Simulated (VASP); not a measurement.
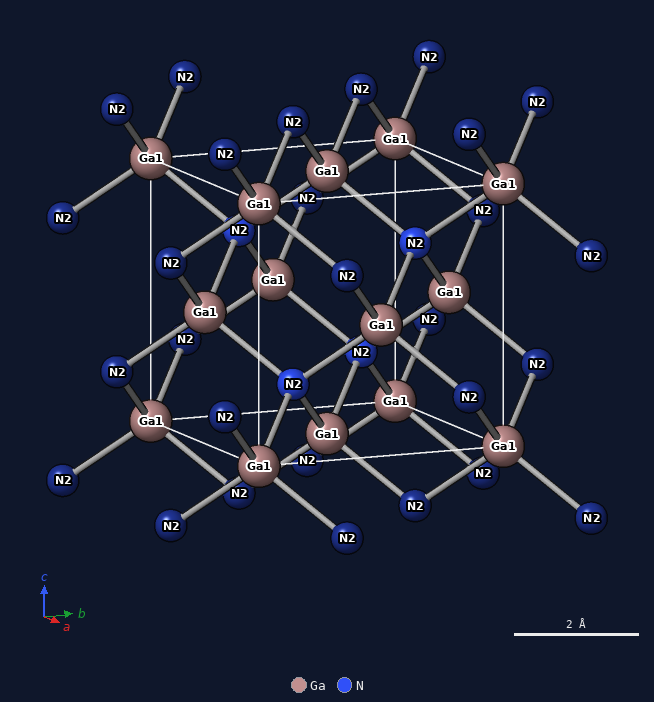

**Figure 1.** The input geometry of run 1 (ball-and-stick view of the cell 4 times as large as that of the calculation, set on its symmetry axes, seen slightly off an axis; neighbours outside the cell are drawn fainter; atoms are numbered from 1 in the order of the input). Near neighbours in the crystal (not all of them lie inside the picture): Ga has 4 N at 1.87 Å; N has 4 Ga at 1.87 Å.

**GaN: a changed input and its effect**

System: GaN (F-43m, 2 atoms in the cell).
Method of run 1: DFT, r2SCAN, plane waves, PAW (VASP 6.6.1).

The structure was built on a prototype by a generator. The geometry comes from this level: r2SCAN (a point of a series of strains). 

### INCAR, run 1
```
ENCUT = 520.000000
SIGMA = 0.010000
EDIFF = 1.00e-07
ALGO = Normal
METAGGA = R2SCAN
PREC = Accurate
IBRION = -1
ISIF = 2
ISMEAR = 0
NBANDS = 16
NELM = 120
NSW = 0
LASPH = .TRUE.
LCHARG = .FALSE.
LWAVE = .FALSE.
LREAL = .FALSE.
```

### KPOINTS, run 1
```
KPOINTS created by Atomic Simulation Environment
0
Gamma
10 10 10
0 0 0
```

### KPOINTS_OPT, run 1
```
special points
6
Reciprocal
0.0000000000 0.0000000000 0.0000000000 1
-0.5000000000 -0.5000000000 0.0000000000 1
-0.3750000000 -0.3750000000 0.2500000000 1
-0.3750000000 0.0000000000 0.3750000000 1
0.0000000000 0.0000000000 0.5000000000 1
-0.5000000000 -0.2500000000 0.2500000000 1
```

### POSCAR, run 1
```
Ga N
 1.0000000000000000
     0.0000000000000000    2.1589944394999998    2.1589944394999998
     2.1589944394999998    0.0000000000000000    2.1589944394999998
     2.1589944394999998    2.1589944394999998    0.0000000000000000
 Ga  N
   1   1
Cartesian
  0.0000000000000000  0.0000000000000000  0.0000000000000000
  1.0794972197499999  1.0794972197499999  1.0794972197499999
```

Launched with:
```bash
mpirun -np 1 vasp_std
```

Hardware: 1 CPU thread, shared host.

### OSZICAR and lines of OUTCAR (run 1)
```
N       E                     dE             d eps       ncg     rms          rms(c)
DAV:   1     0.692305687596E+02    0.69231E+02   -0.94563E+03  1720   0.216E+03
DAV:   2    -0.213110298410E+02   -0.90542E+02   -0.84763E+02  1712   0.344E+02
DAV:   3    -0.266651774149E+02   -0.53541E+01   -0.53370E+01  1808   0.712E+01
DAV:   4    -0.267189518049E+02   -0.53774E-01   -0.53770E-01  1888   0.749E+00
DAV:   5    -0.267196441070E+02   -0.69230E-03   -0.69230E-03  1840   0.774E-01    0.773E+00
DAV:   6    -0.215696878904E+02    0.51500E+01   -0.35121E+00  2272   0.449E+01    0.262E+00
DAV:   7    -0.216336321802E+02   -0.63944E-01   -0.59938E-01  1720   0.760E+00    0.186E+00
[...]
   1 F= -.21642716E+02 E0= -.21642716E+02  d E =-.489314-101
       N       E                     dE             ncg
DAV:   1     0.550144276248E+03   -0.41585E+04      200
DAV:   2    -0.386552953858E+02   -0.58880E+03      224
DAV:   3    -0.722663756166E+02   -0.33611E+02      232
DAV:   4    -0.726151185781E+02   -0.34874E+00      264
DAV:   5    -0.726191179097E+02   -0.39993E-02      232
DAV:   6    -0.726191998000E+02   -0.81890E-04      280
DAV:   7    -0.726192018581E+02   -0.20581E-05      208
DAV:   8    -0.726192019325E+02   -0.74384E-07      224
[... from OUTCAR:]
   NELECT =      18.0000    total number of electrons
 E-fermi :   6.6695
  free  energy   TOTEN  =       -21.6427157850 eV
  energy  without entropy=      -21.6427157850  energy(sigma->0) =      -21.64271578
```

For run 2 the input was changed thus:
```diff
-SIGMA = 0.010000
+SIGMA = 0.020000
-ALGO = Normal
-METAGGA = R2SCAN
+GGA = PE
-ISMEAR = 0
+ISMEAR = -1
```

What does this change do to the results?

The total energies belong to different methods, so their difference says nothing on which is more stable or more accurate. The gap on the mesh goes from 2.97 to 2.55 eV. The pressure goes from 32.84 to 37.53 GPa. The functional changes from R2SCAN to PBE. The SCF takes 14 iterations against 15.

### OSZICAR and lines of OUTCAR (run 2)
```
N       E                     dE             d eps       ncg     rms          rms(c)
DAV:   1     0.797889420883E+02    0.79789E+02   -0.92387E+03  1720   0.211E+03
DAV:   2    -0.883473000598E+01   -0.88624E+02   -0.82913E+02  1728   0.335E+02
DAV:   3    -0.139919663653E+02   -0.51572E+01   -0.51406E+01  1792   0.690E+01
DAV:   4    -0.140430291885E+02   -0.51063E-01   -0.51058E-01  1896   0.721E+00
DAV:   5    -0.140436901525E+02   -0.66096E-03   -0.66096E-03  1816   0.751E-01    0.824E+00
DAV:   6    -0.117973226425E+02    0.22464E+01   -0.47715E+00  2288   0.444E+01    0.271E+00
DAV:   7    -0.118113373520E+02   -0.14015E-01   -0.41462E-01  1664   0.642E+00    0.185E+00
[...]
       N       E                     dE             ncg
DAV:   1     0.592542914065E+03   -0.41161E+04      200
DAV:   2     0.232977866949E+02   -0.56925E+03      224
DAV:   3    -0.926087741192E+01   -0.32559E+02      232
DAV:   4    -0.959871829502E+01   -0.33784E+00      264
DAV:   5    -0.960261364902E+01   -0.38954E-02      216
DAV:   6    -0.960272546666E+01   -0.11182E-03      280
DAV:   7    -0.960272916439E+01   -0.36977E-05      208
DAV:   8    -0.960272927031E+01   -0.10593E-06      224
DAV:   9    -0.960272927328E+01   -0.29667E-08      168
[... from OUTCAR:]
   NELECT =      18.0000    total number of electrons
 E-fermi :   7.1962
  free  energy   TOTEN  =       -11.8039974938 eV
  energy  without entropy=      -11.8039974938  energy(sigma->0) =      -11.80399749
```

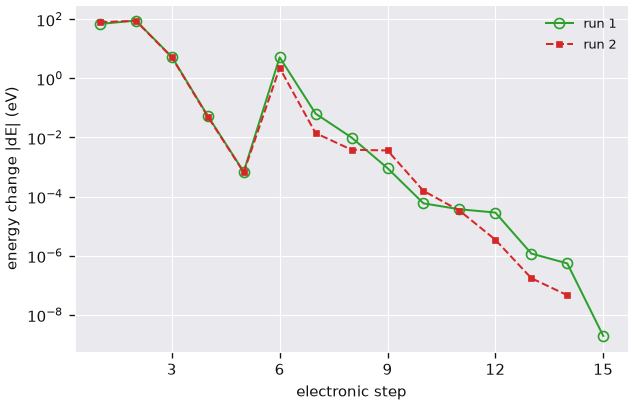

**Figure 2.** Convergence of the two runs: energy change |dE| against the electronic step. Run 1 takes 15 steps in all, and run 2 takes 14.

### The two runs side by side

| quantity | run 1 | run 2 |
| --- | --- | --- |
| outcome | converged | converged |
| free energy per atom (eV) | −10.8214 | −5.9020 |
| gap on the mesh (eV) | 2.97 | 2.55 |
| pressure (GPa) | 32.84 | 37.53 |
| largest force (eV/Å) | 0.000 | 0.000 |
| SCF iterations | 15 | 14 |
| irreducible k-points | 47 | 47 |

For run 1: The cell is under a pressure of 33 GPa at this level, so it is not at its equilibrium volume. For run 2: The cell is under a pressure of 38 GPa at this level, so it is not at its equilibrium volume.

Wall time of the runs with 2 atoms in the input: PBE single point, 13 s; r2SCAN single point, 50 s. They ran on one MPI rank of Intel Xeon Platinum 8488C. Each time covers all that its run computed. The machines were shared, so the times are rough.
